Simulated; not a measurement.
**Zr₈S₇: density-of-states calculation**

Zr₈S₇ (15 atoms in the cell), computed with DFT PBE, scalar-relativistic, plane waves, PAW, no spin polarisation.

The structure was built on a prototype by a generator; it need not be a known phase. It belongs to a series of runs on one base structure; here: 1 of 8 S atoms taken out at random, relaxed. Figures and captions count atoms from 1; the log counts them from 0 in places.

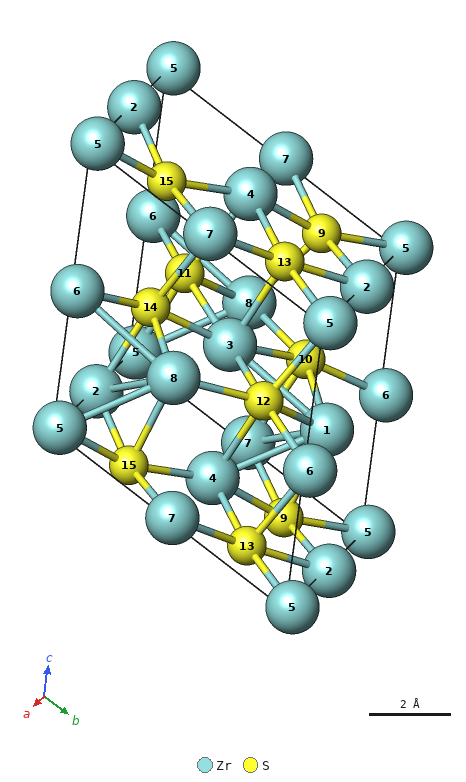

Fig. 1: The input geometry (ball-and-stick view of the reduced cell, seen slightly off an axis; atoms are numbered from 1 in the order of the input). An atom can appear more than once, as a periodic image.

Input file:
```yaml
crystal:
  lattice:
    - [-5.195951, 0.000533, 5.167049]
    - [-5.195998, -5.166047, -0.000586]
    - [0.004699, -5.17006, 5.171111]
  atoms:
    - { symbol: Zr, position: [0.4769968431, 0.9763649519, 0.0653755032] }
    - { symbol: Zr, position: [0.522639116, 0.5056292665, 0.9721603961] }
    - { symbol: Zr, position: [0.497812192, 0.9976369071, 0.4819052731] }
    - { symbol: Zr, position: [0.4983939396, 0.5287799478, 0.480563743] }
    - { symbol: Zr, position: [0.0059086147, 0.0223261901, 0.9720857117] }
    - { symbol: Zr, position: [0.0033695452, 0.5032086605, 0.9749464899] }
    - { symbol: Zr, position: [0.0290206387, 0.9981787291, 0.4805720625] }
    - { symbol: Zr, position: [0.9779424224, 0.4772757223, 0.5620253682] }
    - { symbol: S, position: [0.2312661988, 0.7310267098, 0.2511671554] }
    - { symbol: S, position: [0.2357686825, 0.2871038762, 0.2469512722] }
    - { symbol: S, position: [0.2855122872, 0.2353194092, 0.7501704951] }
    - { symbol: S, position: [0.7874916909, 0.7353560708, 0.2471543236] }
    - { symbol: S, position: [0.752286124, 0.2519705932, 0.2467105948] }
    - { symbol: S, position: [0.7357223637, 0.7851194719, 0.7499768018] }
    - { symbol: S, position: [0.730526956, 0.2303042988, 0.7540645946] }
basis:
  ecutwfc: 420
kpoints:
  mp_grid: { grid: [6, 6, 6] }
hamiltonian:
  xc: pbe
scf:
  occupations: { method: gaussian, width: 0.1 }
  n_extra_bands: 8
output:
  forces: true
  stress: true
  eigenvalues: true
  populations: true
  dos:
    method: { smearing: { sigma: 0.1, scheme: gaussian } }
    projected: true
    de: 0.02
  write_density: true
  write_potential: true
  elf: true
  volumetric_format: npy
```

Hardware: 4 threads of AMD EPYC (Zen 5), 32 GiB of memory available, shared host.

Launch command:
```bash
dft run input.yaml --threads 4 --pin off --max-ram 9216MiB --backend cpu --events-out ev --progress --plain --runs-dir out
```

The program's output:
```
scf.n_extra_bands = 8 over 69 filled bands (N_el = 138.0): the run solves 77 bands
Engine: dft, x86_64-unknown-linux-gnu
Pseudopotentials: kind: paw
Pseudopotential: Zr, paw, valence charge 12, recommended cutoff 420 eV (normal), Zr.paw
Pseudopotential: S, paw, valence charge 6, recommended cutoff 420 eV (normal), S.paw
Functional definition: PBE
  parameter kappa = 0.804
  parameter beta = 0.06672455060314922
  exchange = pbe_x(kappa = kappa, mu = beta*pi^2/3)
  correlation = pbe_c(beta = beta)
Crystal: 15 atoms, lattice volume = 277.767 Å³
Basis set: ecut = 420 eV, 5455 PW (Γ), exchange–correlation on 100×100×100 points (8 copies of the dense FFT grid, shifted against one another)
Bands: 77, of which v1, the nominal top of the filled ones, is band 69 counted from 1 (68 counted from 0)
Symmetry: 1 space group operations
Space group: P1 (ITA 1), of the structure as read, at distance tolerance 6.5e-5 Å
k-points: 112 of 216 (time reversal used)
Non-local potential: Zr, projectors of the file, l = 0: 3, l = 1: 2, l = 2: 2, l = 3: 2
Non-local potential: S, projectors of the file, l = 0: 2, l = 1: 2, l = 2: 2
PAW form: soft (Blöchl's): semilocal exchange-correlation on the pseudo side does not see the compensation charge
PAW one-centre angular grid: Zr, 590 points (default); XC on 64 Gauss nodes
PAW one-centre angular grid: S, 110 points (default); XC on 64 Gauss nodes
Initial density: superposition of atomic densities (neutral atoms: chi_scale 0, normalization atom), corrected by the library's trained network
Initial wavefunctions: pseudopotential atomic-orbital guess
Functional: x = pbe(κ = 0.804, μ = 0.2195149727645171), c = pbe(β = 0.06672455060314922)
SCF iter   1: F=—  HF=-39805.627953 eV  |F-HF|=—  |Δ(HF+E_count)|=         —  Δρ=5.50e-3  dr2=1.85e-1  ethr=1.77e-3  ⟨swp⟩=5.6  Hψ=34657  notcnv=0
preconditioner: auto → Kerker (q_TF=auto, 2.428 Å⁻¹)  [metal: Δε(μ)=0.008 eV  Ē_g=6.997 eV  σ=0.100 eV  W_gap=0.05  n_scr=60 (ndim 8)  ℏωp=19.2 eV  f_vac=0.000  D(μ)=11.06/eV (n_scr^D=88)]
SCF iter   2: F=—  HF=-39805.601767 eV  |F-HF|=—  |Δ(HF+E_count)|=   2.62e-2  Δρ=2.76e-3  dr2=3.45e-2  ethr=1.34e-4  ⟨swp⟩=1.5  Hψ=10444  notcnv=0  defer=4
SCF iter   3: F=—  HF=-39805.599253 eV  |F-HF|=—  |Δ(HF+E_count)|=   2.51e-3  Δρ=1.01e-3  dr2=7.45e-3  ethr=2.50e-5  ⟨swp⟩=2.0  Hψ=9587  notcnv=0  defer=4
SCF iter   4: F=—  HF=-39805.598121 eV  |F-HF|=—  |Δ(HF+E_count)|=   1.13e-3  Δρ=2.82e-4  dr2=5.34e-4  ethr=5.40e-6  ⟨swp⟩=2.4  Hψ=11328  notcnv=0  defer=4
SCF iter   5: F=—  HF=-39805.598049 eV  |F-HF|=—  |Δ(HF+E_count)|=   7.22e-5  Δρ=1.38e-4  dr2=1.38e-4  ethr=3.87e-7  ⟨swp⟩=2.0  Hψ=11358  notcnv=0  defer=4
SCF iter   6: F=—  HF=-39805.598037 eV  |F-HF|=—  |Δ(HF+E_count)|=   1.14e-5  Δρ=4.40e-5  dr2=1.06e-5  ethr=1.00e-7  ⟨swp⟩=2.0  Hψ=10350  notcnv=0  defer=4
SCF iter   7: F=—  HF=-39805.597908 eV  |F-HF|=—  |Δ(HF+E_count)|=   1.29e-4  Δρ=1.19e-5  dr2=7.82e-7  ethr=7.69e-9  ⟨swp⟩=2.1  Hψ=11362  notcnv=0  defer=6
SCF iter   8: F=—  HF=-39805.597908 eV  |F-HF|=—  |Δ(HF+E_count)|=   4.43e-8  Δρ=4.95e-6  dr2=1.72e-7  ethr=7.25e-11  ⟨swp⟩=16.3  Hψ=65622  notcnv=0
SCF iter   9: F=-39805.597908 eV  HF=-39805.597908 eV  |F-HF|=7.72e-9  |Δ(HF+E_count)|=   1.84e-8  Δρ=1.56e-6  dr2=1.32e-8  ethr=7.25e-11  ⟨swp⟩=8.8  Hψ=53741  notcnv=0
SCF 1 converged in 9 iterations: F = -39805.597908 eV  dr2 = 1.32e-8
  greatest PAW one-centre occupation: 0.996 electrons in one spin orbital (limit 2), on the Zr atom at site 0 (counted from 0), in its partial waves of l = 0
```

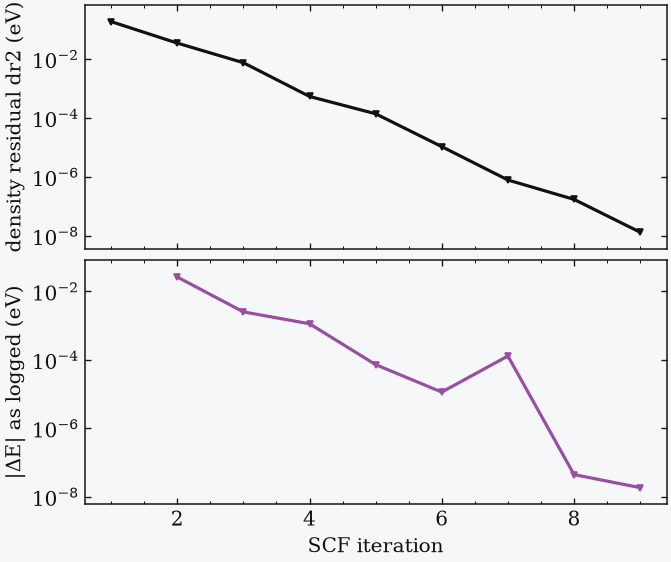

Fig. 2: Convergence of the self-consistent field: density residual dr2 and size of the energy change against the SCF iteration. The residual falls at every step.

```
SCF converged after 9 iterations
Free energy (F): -39805.597908 eV
Harris-Foulkes:  -39805.597908 eV  (|F-HF|=7.72e-9)
Internal energy: -39805.542012 eV  (E = F + TS)
E sigma→0 (E₀):  -39805.569960 eV
Entropy (-TS):   -0.055896 eV (-3.726 meV/atom)
Fermi energy:    14.149407 eV
--- Per-component energies (eV) ---
  E_band       = -622.600009
  E_kinetic    = 3445.441037
  E_local      = -5725.596073  (includes V_loc(G=0)·N_el)
  E_nonlocal   = 834.329972
  E_hartree    = 1831.156174
  E_xc         = -1988.831863
  E_vxc        = -2161.788994  (∫ρ·V_xc dr)
  E_paw        = -27834.881871  (= ΣΔE_a)
  E_vpaw       = -677.297664  (= ΣTr[D̂ρ^β])
  E_aug_tail   = 0.000213  (compensation charges beyond the density's cutoff)
  E_ewald      = -10367.159600
  E_smearing   = -0.055896  (= −TS)
  E_closure    = 0.000000  (closes the sum)
  Σ components = -39805.597908   (vs F -39805.597908, Δ=0.00e0)
--- Forces (eV/Å), atoms counted from 1 ---
  atom   1  Zr     0.02033735    -0.00025159     0.00092771
  atom   2  Zr    -0.00551042    -0.00138395     0.03637401
  atom   3  Zr    -0.02532960     0.04669483    -0.04720526
  atom   4  Zr    -0.04540470     0.01202977    -0.03251746
  atom   5  Zr    -0.00575051    -0.03587738     0.00103031
  atom   6  Zr     0.05017220     0.00175816    -0.00153836
  atom   7  Zr    -0.04548180     0.03196967    -0.01254196
  atom   8  Zr     0.02784598    -0.00549699     0.00562423
  atom   9  S      0.03728580     0.01086534    -0.01040044
  atom  10  S     -0.01647728    -0.03985914    -0.01043021
  atom  11  S      0.00044583     0.02245816     0.03835800
  atom  12  S     -0.01633453     0.01071507     0.03937551
  atom  13  S      0.00827570    -0.01407060     0.01388065
  atom  14  S      0.00052108    -0.03864932    -0.02227075
  atom  15  S      0.01544179    -0.00087791     0.00131284
  max |Σ_I F_I| component: 3.69e-5 eV/Å
--- Stress (GPa, compression-positive) ---
       -0.061689       0.079885      -0.081946
        0.079885       0.049166       0.041998
       -0.081946       0.041998       0.051766
  P = ⅓ Tr σ = 0.0131 GPa (0.131 kbar)
--- Band table (eV; the first three rows and the last of 112) ---
  k-point 0: bands = ["-35.4425", "-35.4299", "-35.4019", "-35.3986", "-35.3953", "-35.3859", "-35.2644", "-35.2227", "-13.8129", "-13.8043", "-13.7917", "-13.7218", "-13.6829", "-13.6733", "-13.6554", "-13.5522", "-13.5502", "-13.5324", "-13.4623", "-13.4547", "-13.4388", "-13.4226", "-13.4041", "-13.3995", "-13.3606", "-13.3431", "-13.3247", "-13.3075", "-13.2998", "-13.2852", "-13.2440", "-13.2012", "-1.4248", "-0.4910", "-0.4666", "-0.4557", "-0.0322", "0.1921", "0.2229", "6.4745", "6.6409", "6.6622", "6.6993", "7.9788", "8.1161", "8.1186", "8.5927", "8.6407", "8.6689", "8.7658", "8.7894", "8.9836", "9.1336", "9.1404", "9.7293", "9.7708", "10.1565", "10.2910", "10.7183", "10.7420", "11.3689", "11.4180", "11.4536", "12.2200", "13.2777", "13.3283", "13.6456", "14.3674", "14.4025", "14.7048", "15.0090", "15.0161", "15.1369", "15.2351", "15.4944", "15.5316", "15.5741"]
  k-point 1: bands = ["-35.4414", "-35.4301", "-35.4021", "-35.3992", "-35.3947", "-35.3865", "-35.2644", "-35.2228", "-13.7967", "-13.7905", "-13.7771", "-13.7169", "-13.6764", "-13.6640", "-13.6414", "-13.5602", "-13.5561", "-13.5297", "-13.4694", "-13.4652", "-13.4470", "-13.4343", "-13.4052", "-13.3974", "-13.3639", "-13.3470", "-13.3260", "-13.3092", "-13.3021", "-13.2873", "-13.2569", "-13.2128", "-1.3431", "-0.4656", "-0.4474", "-0.4178", "-0.1277", "0.1437", "0.1743", "6.4903", "6.7696", "6.7852", "6.9837", "7.9108", "8.0978", "8.1038", "8.5335", "8.5474", "8.7383", "8.8340", "8.9126", "8.9576", "9.0817", "9.0942", "9.5423", "9.5467", "10.0176", "10.0199", "10.5275", "10.5584", "11.4894", "11.6198", "11.6339", "12.3044", "13.3587", "13.3972", "13.5490", "14.2331", "14.4284", "14.4304", "14.8455", "14.8852", "15.1451", "15.1580", "15.1911", "15.4617", "15.7255"]
  k-point 2: bands = ["-35.4389", "-35.4306", "-35.4025", "-35.4004", "-35.3931", "-35.3882", "-35.2646", "-35.2230", "-13.7579", "-13.7535", "-13.7386", "-13.7104", "-13.6742", "-13.6549", "-13.6013", "-13.5725", "-13.5585", "-13.5167", "-13.4968", "-13.4928", "-13.4737", "-13.4681", "-13.4014", "-13.3903", "-13.3707", "-13.3552", "-13.3297", "-13.3127", "-13.3069", "-13.2915", "-13.2831", "-13.2365", "-1.1180", "-0.5160", "-0.3377", "-0.3270", "-0.2978", "0.0140", "0.0440", "6.7321", "7.1051", "7.1088", "7.5279", "7.6942", "8.0240", "8.0428", "8.4721", "8.4812", "8.5590", "8.8344", "8.8369", "8.9607", "9.2017", "9.2248", "9.3027", "9.3106", "9.3770", "9.6872", "10.0982", "10.1414", "11.7084", "12.1841", "12.2049", "12.3763", "13.2094", "13.5723", "13.5851", "13.8406", "13.9320", "13.9824", "14.3580", "14.3737", "14.9118", "15.0577", "15.0587", "15.7688", "15.7864"]
  k-point 111: bands = ["-35.4370", "-35.4311", "-35.4029", "-35.4015", "-35.3913", "-35.3900", "-35.2645", "-35.2230", "-13.7289", "-13.7215", "-13.7146", "-13.7106", "-13.6815", "-13.6726", "-13.6012", "-13.5784", "-13.5289", "-13.5181", "-13.5034", "-13.4979", "-13.4969", "-13.4939", "-13.4028", "-13.3954", "-13.3847", "-13.3640", "-13.3610", "-13.3408", "-13.3117", "-13.2909", "-13.2468", "-13.2048", "-0.8419", "-0.6990", "-0.3993", "-0.1718", "-0.1699", "-0.1639", "-0.1619", "7.2075", "7.3145", "7.3575", "7.4247", "7.7663", "7.8819", "7.9597", "8.2490", "8.3782", "8.5683", "8.7370", "8.9175", "9.0853", "9.1032", "9.1755", "9.1762", "9.2166", "9.4947", "9.6316", "9.6654", "9.7657", "12.3207", "12.3793", "12.7667", "12.8987", "13.0733", "13.2712", "13.3553", "13.6056", "13.9935", "14.1290", "14.4270", "14.5442", "14.6445", "14.6538", "14.7521", "15.6610", "15.7592"]
--- Löwdin populations: 15 sites ---
  site symbol       q [e]
     0     Zr     11.7493
     1     Zr     11.7499
     2     Zr     11.7271
     3     Zr     11.7333
     4     Zr     11.7500
     5     Zr     11.7473
     6     Zr     11.7331
     7     Zr     11.7400
     8      S      6.1383
     9      S      6.1381
    10      S      6.1348
    11      S      6.1381
    12      S      6.1394
    13      S      6.1348
    14      S      6.1364
  spilling = 0.008044 (of n_electrons = 138.000000)
```

File populations.tsv:
```
# site	symbol	l	j	q
# orbitals = lowdin
# n_electrons = 138.000000
# spilling = 0.008044
0	Zr	0_4S	-	1.958349
0	Zr	0_5S	-	0.477046
0	Zr	1_4P	-	5.985488
0	Zr	2_4D	-	3.328367
1	Zr	0_4S	-	1.964226
1	Zr	0_5S	-	0.516862
1	Zr	1_4P	-	5.988080
1	Zr	2_4D	-	3.280778
2	Zr	0_4S	-	1.963678
2	Zr	0_5S	-	0.537517
2	Zr	1_4P	-	5.987804
2	Zr	2_4D	-	3.238057
3	Zr	0_4S	-	1.963583
3	Zr	0_5S	-	0.537115
3	Zr	1_4P	-	5.987636
3	Zr	2_4D	-	3.244958
4	Zr	0_4S	-	1.964224
4	Zr	0_5S	-	0.516936
4	Zr	1_4P	-	5.988074
4	Zr	2_4D	-	3.280815
5	Zr	0_4S	-	1.964225
5	Zr	0_5S	-	0.514566
5	Zr	1_4P	-	5.988214
5	Zr	2_4D	-	3.280307
6	Zr	0_4S	-	1.963582
6	Zr	0_5S	-	0.537138
6	Zr	1_4P	-	5.987640
6	Zr	2_4D	-	3.244745
7	Zr	0_4S	-	1.958679
7	Zr	0_5S	-	0.477139
7	Zr	1_4P	-	5.985845
7	Zr	2_4D	-	3.318317
8	S	0_3S	-	1.599279
8	S	1_3P	-	4.538993
9	S	0_3S	-	1.597599
9	S	1_3P	-	4.540545
10	S	0_3S	-	1.597205
10	S	1_3P	-	4.537570
11	S	0_3S	-	1.597653
11	S	1_3P	-	4.540491
12	S	0_3S	-	1.614603
12	S	1_3P	-	4.524795
13	S	0_3S	-	1.597159
13	S	1_3P	-	4.537594
14	S	0_3S	-	1.599157
14	S	1_3P	-	4.537265
```

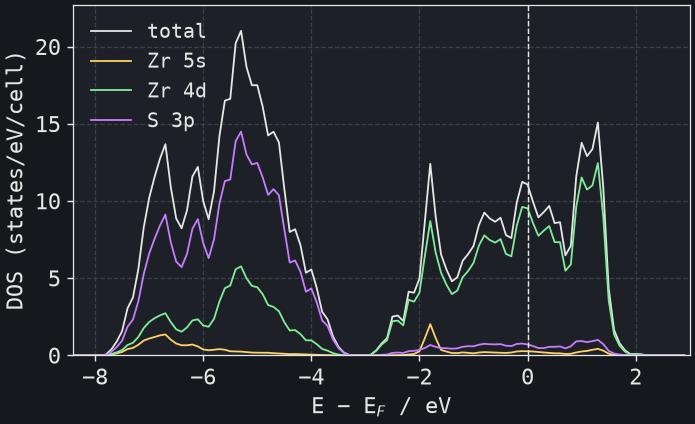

Fig. 3: Density of states (projected on Löwdin-orthogonalised atomic shells), with energies from the Fermi level. There are states at the Fermi level: a metal at this level of theory.

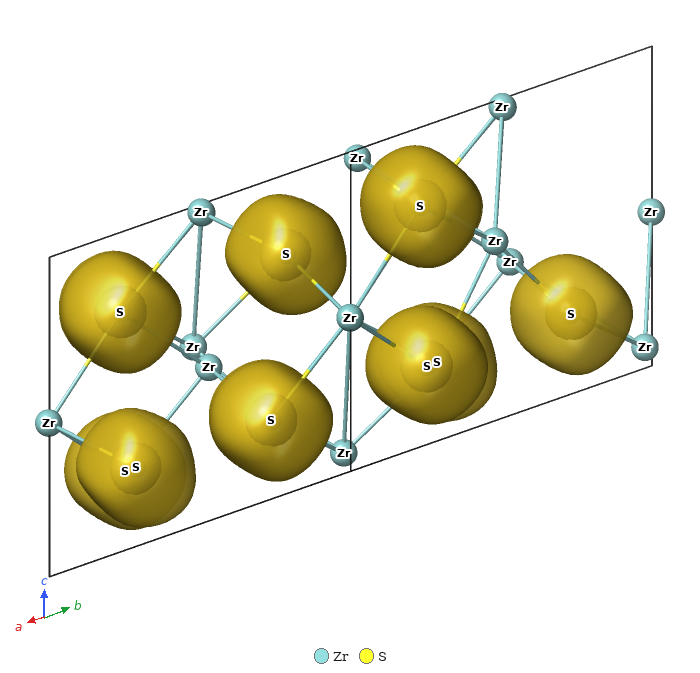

Fig. 4: Isosurface of the ELF at 0.65 (yellow), seen along [110]. Core shells and regions of very low density are left out. Sticks mark near contacts. The outline is the cell set on symmetry axes. Profiles from the grid: Zr–S (2.56 Å): the ELF is about 0.25 at the midpoint (no shared pair; the contact is polar). Zr–Zr (3.17 Å): the ELF is about 0.30 at the midpoint; no shared electron pair. The fields are those of the smooth PAW valence density.

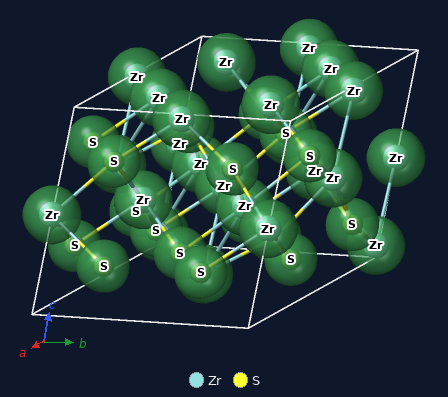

Fig. 5: Isosurface of the valence pseudo-density at 0.8 e/Å³ (green), seen slightly off an axis. Sticks mark near contacts. The outline is the cell set on symmetry axes. At this value the density breaks into separate islands; it holds about 55 % of the electrons treated as valence (semicore included). It is pinched off along the Zr–S (2.56 Å), Zr–Zr (3.17 Å), Zr–S (2.61 Å) and Zr–S (2.65 Å) contacts. On the grid the lowest density along these lines, outside the cores, is 0.37 e/Å³ (Zr–S, 2.56 Å), 0.21 e/Å³ (Zr–Zr, 3.17 Å), 0.35 e/Å³ (Zr–S, 2.61 Å) and 0.32 e/Å³ (Zr–S, 2.65 Å).

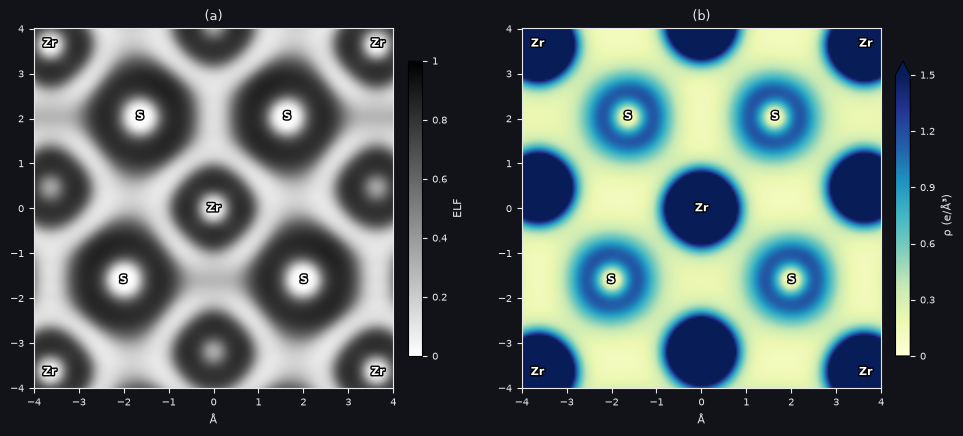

Fig. 6: (a) electron localisation function; (b) valence charge density (pseudo) on the (100) plane of the conventional cell. The section cuts through Zr and S sites. Zr–S (2.59 Å): the density is about 0.35 e/Å³ at the midpoint; the ELF is about 0.20 at the midpoint (no shared pair; the contact is polar). Zr–S (2.63 Å): the density is about 0.33 e/Å³ at the midpoint; the ELF is about 0.25 at the midpoint; no shared pair; the contact is polar. Zr–S (2.63 Å): ρ is about 0.33 e/Å³ halfway; the ELF is about 0.25 at the midpoint (no shared pair; the contact is polar). Away from the nuclei the density in this plane falls to 0.13 e/Å³ at its lowest. The strong features right at Zr lie inside the PAW spheres (semicore, d or f shells) and say nothing about bonding.

Results in brief:

| quantity | value |
| --- | --- |
| outcome | converged |
| space group (tolerance 0.01 Å) | Cm (8) |
| electrons treated | 138 |
| free energy | −39805.5979 eV |
| Fermi energy | 14.149 eV |
| gap on the k-point mesh | none (metallic) |
| pressure | 0.01 GPa |
| largest force (length of the vector) | 0.071 eV/Å |
| wall time | 31 s (CPU time 2.1 min) |
| peak memory | 1.9 GiB |
